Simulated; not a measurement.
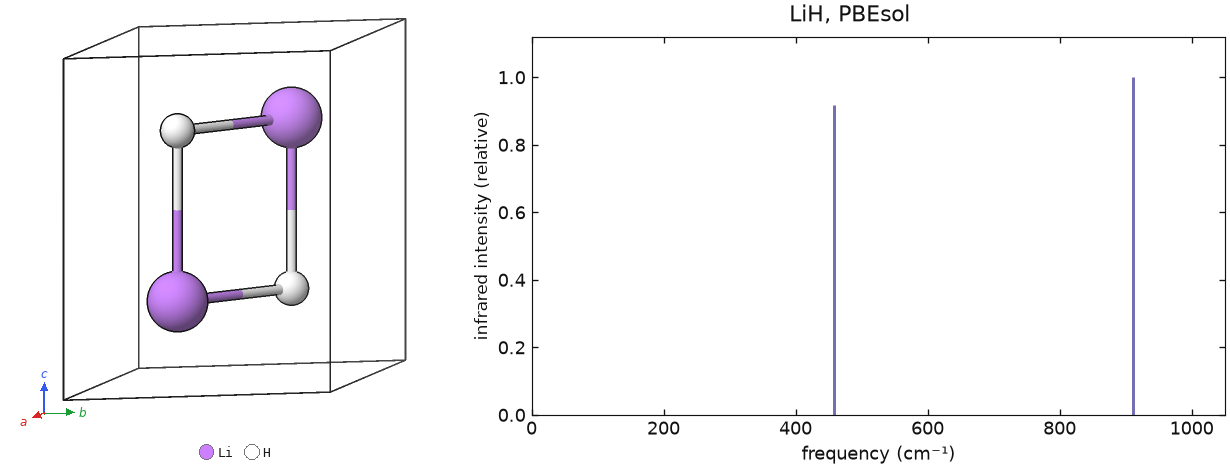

The figure shows the infrared spectrum of the zone-centre phonons for LiH, space group P6_3/mmc (No. 194) (cell built by us, not taken from a database). The spectrum is scaled to its strongest line. These are zero-field (TO) frequencies; inactive modes don't show. The conventional cell is drawn beside the plot.

Structure:
```xyz
4
Lattice="3.2346 0.0000 0.0000 -1.6173 2.8013 0.0000 0.0000 0.0000 4.0428" Properties=species:S:1:pos:R:3 pbc="T T T"
Li    0.0000    1.8675   -0.2527
Li    1.6173    0.9338    1.7687
H     0.0000    1.8675    1.7687
H     1.6173    0.9338    3.7902
```

Calculation: perturbation theory at the zone centre of a relaxed insulator, optical modes (intensities summed over a level), dielectric tensors and Born charges, a negative frequency is imaginary, spin-unpolarised plane waves. Level: PBEsol.

periodic directions 3; potentials PAW; wave cutoff 420 eV; k mesh 9×9×6.

Question: Which are the strongest infrared lines?

Answer: The strongest infrared line is at 911.7 cm⁻¹, followed by 458.9 (92 % of it).

Caveats: response not fully shown to be converged on the k mesh; structure snapped to symmetry.

The PBEsol phonon run behind this took 25 s (wall time) on 2 threads of Intel Xeon 6975P-C (Granite Rapids), with a peak memory of 0.81 GiB. Command: `dft run input.yaml --threads 2 --pin off --max-ram 2211MiB --backend cpu --events-out ev --progress --plain --runs-dir out`. The host was shared, and the program was a development build.
